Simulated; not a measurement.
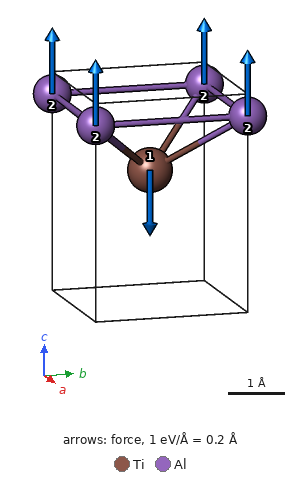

Starting geometry of solid TiAl (a generated structure, set up in Pmm2) (coarse preliminary run) with the computed forces as blue arrows. Style: ball-and-stick. Shown: the cell of the calculation, slightly off an axis.

These are results of DFT PBE, scalar-relativistic, plane waves, PAW, not measurements. Settings: plane-wave cutoff 420 eV; k-point mesh 6 × 6 × 4; occupations gaussian; smearing width 0.1 eV; no spin polarisation; cell and atoms relaxed; force threshold 0.04 eV/Å; at most 70 steps.

> What follows when this structure is relaxed?

It isn't relaxed: the largest force vector, on Ti atoms, is 6.18 eV/Å. The atoms end up moving mostly along the starting forces (cosine between the two patterns 1.00). The largest moves relative to the cell, 0.41 Å, are those of Ti1 and Al2. Ti1 goes along −c. Largest moves by element: Ti 0.41 Å, Al 0.41 Å. The volume changes by +1.1 %, with a 2.776 → 2.821 Å (+1.6 %), b 2.862 → 2.820 Å (−1.5 %), c 4.042 → 4.083 Å (+1.0 %). Near-neighbour distances that change, for instance: Ti1–Al2 3.467 → 2.854 Å, Ti1–Al2 (another image) 2.330 → 2.854 Å, Ti1–Ti1 2.776 → 2.821 Å, Al2–Al2 2.776 → 2.821 Å. The space group (tolerance 0.01 Å) goes from Pmm2 (No. 25) to P4/mmm (No. 123). After 4 accepted moves (5 points after the start) the energy has fallen by 1188 meV per atom. The largest force component goes from 6.2 to 0.0022 eV/Å. Pressure: 31.33 GPa at the start and 0.09 GPa at the end. The SCF was repeated once at an unchanged geometry on a basis and grid sized afresh for the cell, which shifted the energy by 0.1 meV per atom at most. Cost: 8.9 s on 1 thread of Intel(R) Xeon(R) Platinum 8488C (Sapphire Rapids), with other jobs on the host, peak memory 0.38 GiB.

Limits of the set-up: the k-point mesh may be coarse for a cell with partly filled bands.
